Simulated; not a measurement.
Given this structure, the end point of a relaxation with DFT, r2SCAN, plane waves (500 eV) with PAW, scalar-relativistic; the starting structure was generated, so it need not be a known form of this composition, written in its standard cell:

```
CELL_PARAMETERS angstrom
4.65511 0.00000 0.00000
-2.32755 4.03144 0.00000
0.00000 0.00000 2.54756
ATOMIC_POSITIONS crystal
Mo 0.00000 0.00000 0.00000
Mo 0.33333 0.66667 0.50000
Mo 0.66667 0.33333 0.50000
```

### Predict the [101] zone-axis pattern (200 kV, kinematic, B = 0.5 Å²).

The spots form a centred rectangular net whose two shortest vectors correspond to d = 4.03 Å and 2.15 Å, 74.5° apart. They are 0 1 0 (itself too weak to see) and 1 0 -1. The pattern has symmetry 2mm. Reflections such as 0 1 0, 0 2 0, 2 -2 -2 are allowed by the space group alone, but for these atoms absent or too weak to see.

Strongest reflections with d > 0.80 Å, one of each family (|F|² from tabulated Gaussian fits of the electron scattering factors, times a small damping for the curvature of the Ewald sphere):

```tsv
hkl	d (Å)	I (strongest = 100)
1 0 -1	2.154	100
0 3 0	1.344	77
2 -1 -2	1.117	45
1 2 -1	1.308	32
2 2 -2	0.859	19
1 1 -1	1.718	16
```

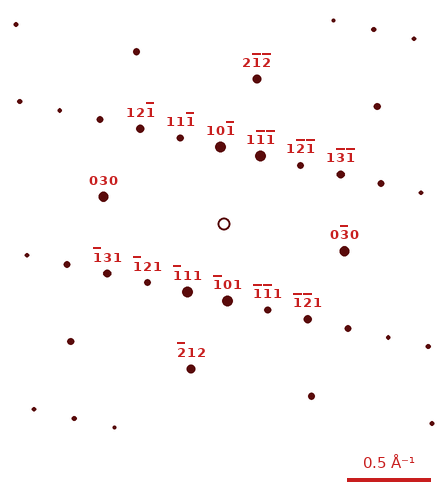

Calculated pattern, seen from the source side with [101] pointing towards the source.

Timing: the r2SCAN relaxation behind this (3 atoms in its input) took 67 s on one thread of Intel Xeon Platinum 8259CL (Skylake/Cascade Lake). The command was `dft run input.yaml --threads 1 --pin off --max-ram 3584MiB --backend cpu --events-out ev --progress --plain --runs-dir out`. The host was shared with other jobs. The program was a development build.
